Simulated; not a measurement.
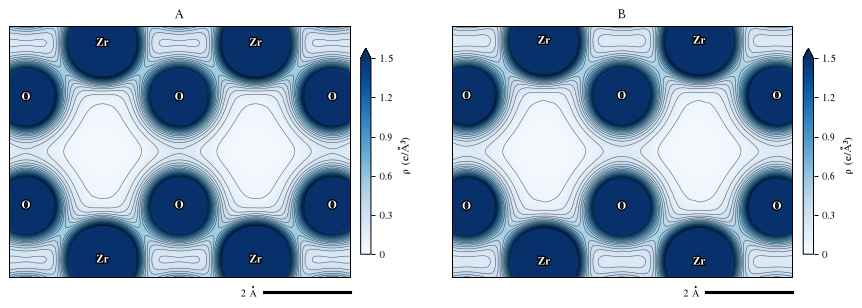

ZrO2. The valence electron density of two cells that differ in size and shape, on the (011̄) plane of each (indices in the axes of the calculation cell), at one length scale and on one colour scale: B has 11.2 Å³ an atom and A 10.7.

Method: DFT, HSE06, plane waves, PAW.

Core electrons are frozen (PAW), and the valence fields are smoothed inside the atomic spheres.

Q: What changes from the larger cell to the smaller?

A: From the larger cell to the smaller, the shortest Zr–O contact goes from 2.22 to 2.18 Å, and the density at its midpoint from 0.51 to 0.55 e/Å³; the pressure goes from −7 to 5 GPa; the Kohn–Sham gap goes from 4.8 eV to 5.1 eV.

Run times: of two timed runs behind this (HSE06 single point; inputs of 3 atoms), the shorter took 9.8 s of wall time and the longer 11 s, on 4 threads of AMD EPYC 9R45 (Zen 5). The hosts were shared with other jobs. The program was a development build.
